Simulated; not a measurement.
Consider AlGaN2.

```xyz
12
Lattice="3.1354 0.0000 0.0000 -1.5677 2.7154 0.0000 0.0000 0.0000 15.3605" Properties=species:S:1:pos:R:3 pbc="T T T"
Al    0.0000    0.0000    0.0040
Al    1.5677    0.9051    5.1241
Al    0.0000    1.8103   10.2442
Ga    0.0000    1.8103    2.5569
Ga    0.0000    0.0000    7.6772
Ga    1.5677    0.9051   12.7973
N     0.0000    1.8103    0.5992
N     0.0000    0.0000    5.7193
N     1.5677    0.9051   10.8396
N     1.5677    0.9051    3.2401
N     0.0000    1.8103    8.3603
N     0.0000    0.0000   13.4804
```

Space group R3m; started from the ordered alloy on zincblende lattice prototype, which need not be the ambient phase.

Computed with an electronic-structure code, DFT, PBEsol, plane waves, PAW.

> Predict the valence pseudo-density and electron localisation function between the atoms.

Al–N (1.88 Å): ρ is about 0.7 e/Å³ halfway; the ELF peaks at about 0.90 between the atoms (a polar covalent bond).
Ga–N (1.93 Å): the density is about 0.76 e/Å³ at the midpoint; the ELF peaks at about 0.85 in the valence shell of N, 0.7 Å from its nucleus, and is about 0.45 at the midpoint.

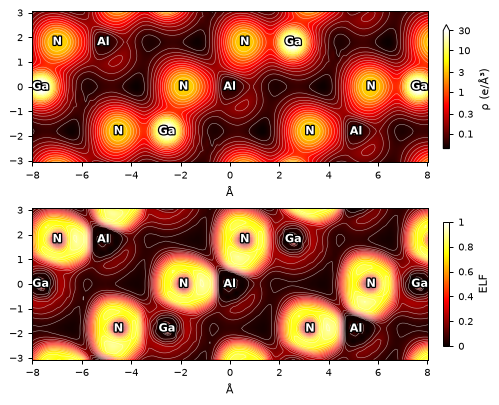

Computed valence pseudo-density and electron localisation function on the (110) plane of the conventional cell, in this order. 

The density is the valence pseudo-density of a PAW calculation; it isn't the true density close to the nuclei.

The PBEsol single point behind this (4 atoms in its input) needed 2.2 s of wall time on 4 threads (processor not recorded). The command was `dft run input.yaml --threads 4 --pin off --max-ram 3686MiB --backend cpu --events-out ev --progress --plain --runs-dir out`. The program was a development build.
